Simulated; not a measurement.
## Electronic structure of In₄SbAs₃ in real space

```
CELL_PARAMETERS angstrom
6.30234 0.00000 0.00000
0.00000 6.30234 0.00000
0.00000 0.00000 6.30234
ATOMIC_POSITIONS crystal
In 0.24211 0.75789 0.24211
In 0.24211 0.24211 0.75789
In 0.75789 0.75789 0.75789
In 0.75789 0.24211 0.24211
Sb 0.50000 0.50000 0.50000
As 0.50000 0.00000 0.00000
As 0.00000 0.00000 0.50000
As 0.00000 0.50000 0.00000
```

Space group P-43m; a structure generated by program, which may or may not match a known phase.

The calculation used DFT PBE, scalar-relativistic, plane waves, PAW.

The density is the valence pseudo-density of a PAW calculation; it isn't the true density close to the nuclei.

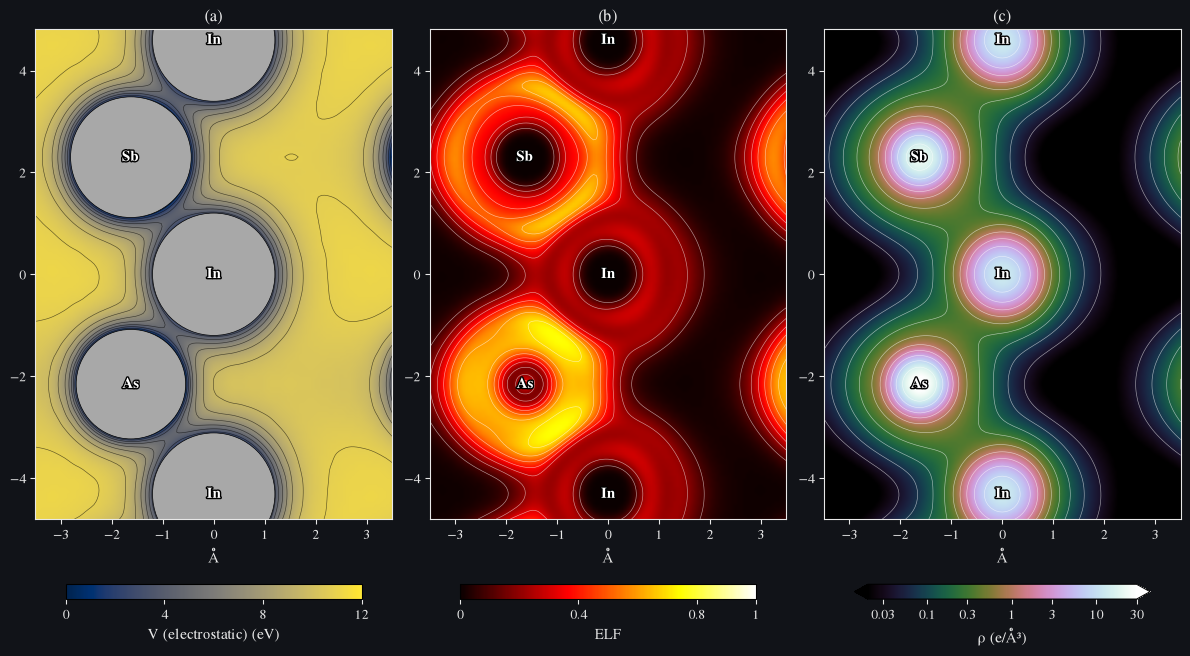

Figure 1. (a) electrostatic potential (local pseudopotential plus Hartree) felt by an electron; (b) electron localisation function; (c) valence electron density on the (11̄0) plane of the conventional cell. Grey discs cover the atomic cores in the potential map.

Q: Read the bonding off the picture.

A: The plane passes through In, Sb and As nuclei. In–As (2.70 Å): the density is about 0.37 e/Å³ at the midpoint; the ELF peaks at about 0.75 between the atoms. In–Sb (2.82 Å): ρ is about 0.36 e/Å³ halfway; the ELF peaks at about 0.65 between the atoms. Between the atoms the lowest density in this plane is 0.008 e/Å³. Outside the cores the potential energy rises away from the atoms and is highest about 2.7 Å from the nearest atoms; its zero is arbitrary.

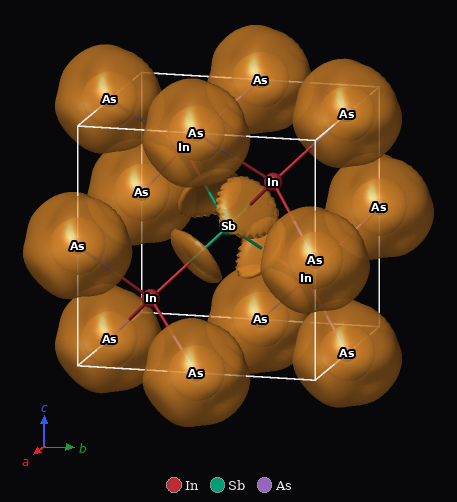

Figure 2. Isosurface of the ELF at 0.6 (orange), seen slightly off an axis. Only the valence region is drawn (cores and ρ < 0.01 e/Å³ removed). Sticks mark near contacts.

Q: What do the ELF domains correspond to?

A: The ELF exceeds this value in four regions between bonded In–Sb atoms and three regions wrapped around As (the valence shell of each), counted in one cell of 8 atoms. Regions shared between cells count once.

Q: Metal or insulator at this level of theory?

A: It has no gap at the Fermi level at this level of theory.

Time and hardware: the PBE cell relaxation behind this (8 atoms in its input) took 2.4 min (wall time) on one thread of Intel Xeon at 2.7 GHz, with a peak memory of 0.65 GiB. Launch command: `dft run input.yaml --threads 1 --pin off --max-ram 2560MiB --backend cpu --events-out ev --progress --plain --runs-dir out`. The host was shared with other jobs. The program was a development build.
